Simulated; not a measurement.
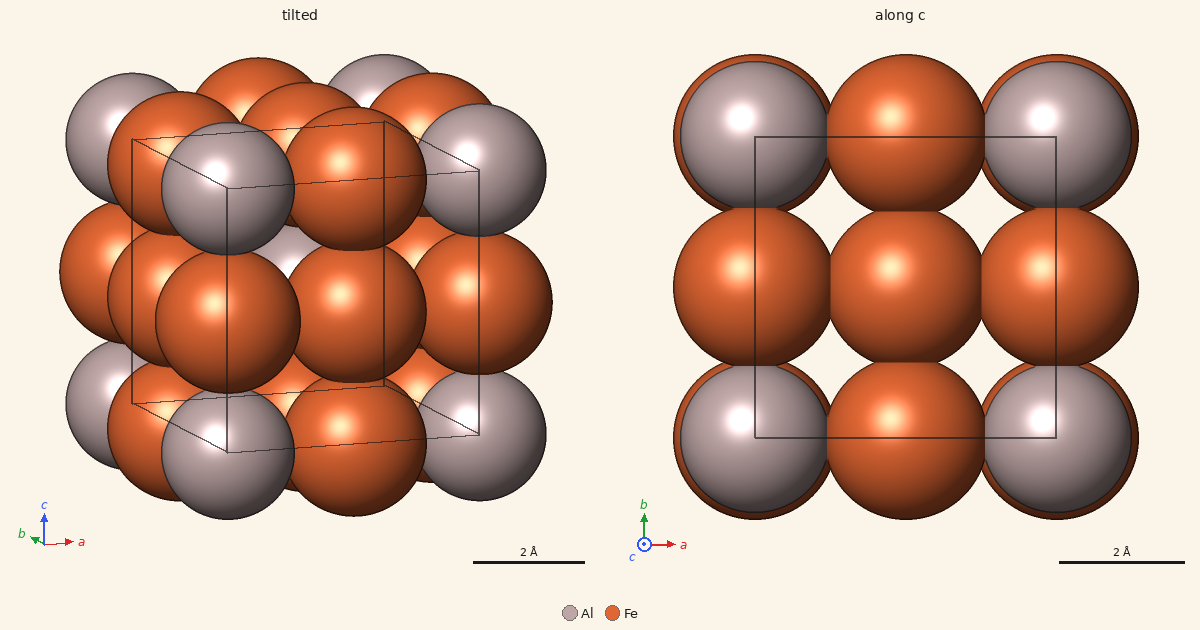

Drawn in the space-filling manner and seen slightly off an axis and along the c axis. Lines trace the edges of the conventional unit cell. Cell: a = 4.86 Å, b = 4.86 Å, c = 4.86 Å, α = 90.00°, β = 90.00°, γ = 90.00°.

The starting point was a random cell made by a generator, so it need not be a real form of the compound. Earlier steps of the study may have refined or changed the cell and positions. It was the input of a calculation with the program.

Q: What can be read from this drawing?

A: Formula: AlFe₃. Space group: Im-3m (No. 229). Lattice: body-centred cubic. Cell content 2 Al, 6 Fe; Z = 2. The neighbours of Al are six Fe in an octahedral arrangement at about 2.4 Å. Each Fe has four Fe and two Al in an octahedral arrangement (about 2.4 Å to Fe, 2.4 Å to Al).

Theory: DFT PBE, scalar-relativistic, plane waves, PAW. Numerical settings: a cutoff energy of 420 eV, k-points about 0.13 Å⁻¹ apart, Gaussian smearing of 0.1 eV, collinear spins.

Q: Which atoms carry magnetic moments in this run, and how do they order?

A: The state reached is ferromagnetic. Sizes: Fe 2.5 μB; net moment 7.5 μB in the run's cell of 4 atoms.

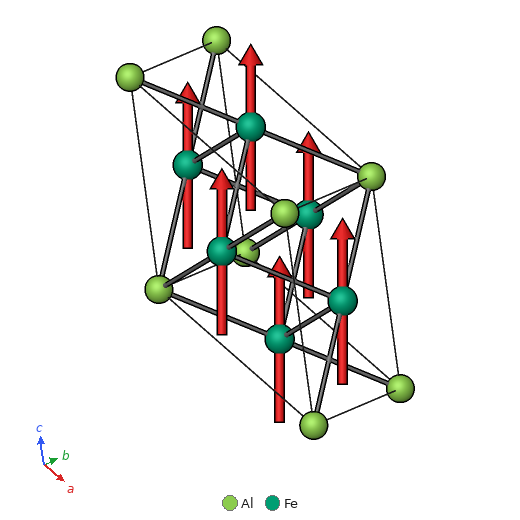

Site moments above 0.25 μB as arrows, small induced ones on non-metal atoms left out (red along the largest or up, blue against, purple across). The run's cell of 4 atoms is drawn, so axes and origin can differ from the first picture.

Q: Is the electronic structure metallic or gapped?

A: No gap: in this calculation bands cross the Fermi level.

Q: Predict the Bader charges.

A: Al +1.22 e; Fe -0.41 e.

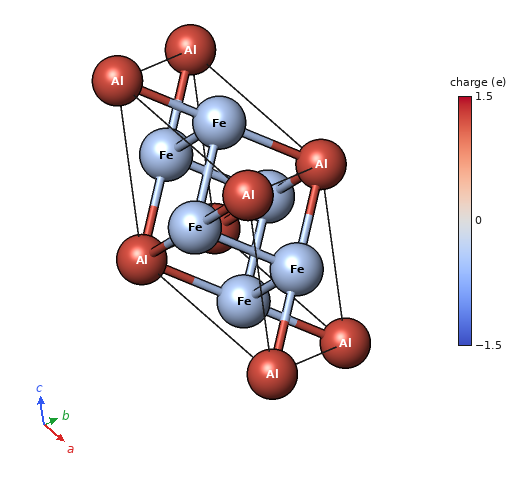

The atoms coloured by those charges. The run's cell of 4 atoms is drawn, so axes and origin can differ from the first picture.

Q: Is this the optimised geometry for these settings?

A: Yes. All forces vanish to within 0.01 eV/Å. The pressure is 0.0 GPa, close to zero.

The run behind this (4 atoms in its input, 2 SCF iterations) took 1.7 min of wall time on one thread of Intel Xeon at 2.7 GHz, with a peak memory of 0.6 GiB. The command was `dft run input.yaml --threads 1 --pin off --max-ram 2560MiB --backend cpu --events-out ev --progress --plain --runs-dir out`. The host was shared with other jobs. The program was a development build.
